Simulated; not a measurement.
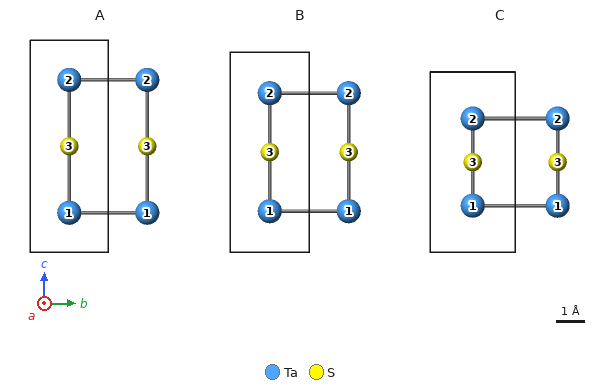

3 geometries from one relaxation of solid Ta2S (a generated structure, set up in P4/mmm) (coarse preliminary run), in shuffled order. Style: ball-and-stick. Shown: the cell of the calculation, repeated 1 × 2 × 1 with one cell outlined, along the a axis.

The calculation used DFT PBE, scalar-relativistic, plane waves, PAW. Settings: plane-wave cutoff 420 eV; k-point mesh 6 × 6 × 4; occupations gaussian; smearing width 0.1 eV; no spin polarisation; cell and atoms relaxed; force threshold 0.04 eV/Å; at most 70 steps.

Question: Order the frames from highest to lowest energy.

Answer: C, B, A. They are steps 0, 3, 9, at +8820 meV per atom, +258 meV per atom relative to the last. The largest moves relative to the cell, 0.54 Å, are those of Ta1 and Ta2. Ta2 goes along +c. S stays in place. The drawn cell changes as follows: a = b 3.037 → 2.791 Å (−8.1 %), c 6.451 → 7.583 Å (+17.5 %); the volume changes by −0.8 %. Some distances before and after: Ta1–Ta2 3.120 → 4.754 Å, Ta1–S3 1.560 → 2.377 Å, Ta1–Ta2 (another image) 3.331 → 2.828 Å, Ta1–Ta1 3.037 → 2.791 Å. Near contacts open: Ta1–Ta2 (3.12 → 4.75 Å). The space group stays P4/mmm (No. 123). Over 8 accepted moves (9 points after the start) the energy falls by 8820 meV per atom. Largest force component: 60 eV/Å at the start, 0.012 eV/Å at the end. The pressure goes from 156.00 to −0.04 GPa. The SCF was repeated once at an unchanged geometry on a basis and grid sized afresh for the cell, which shifted the energy by 1.2 meV per atom at most.

Run time: the PBE cell relaxation behind this (3 atoms in its input) took 24 s of wall time on one thread of Arm Neoverse V2, with a peak memory of 0.34 GiB. The command was `dft run input.yaml --threads 1 --pin off --max-ram 2048MiB --backend cpu --events-out ev --progress --plain --runs-dir out`. The host was shared, and the program was a development build.
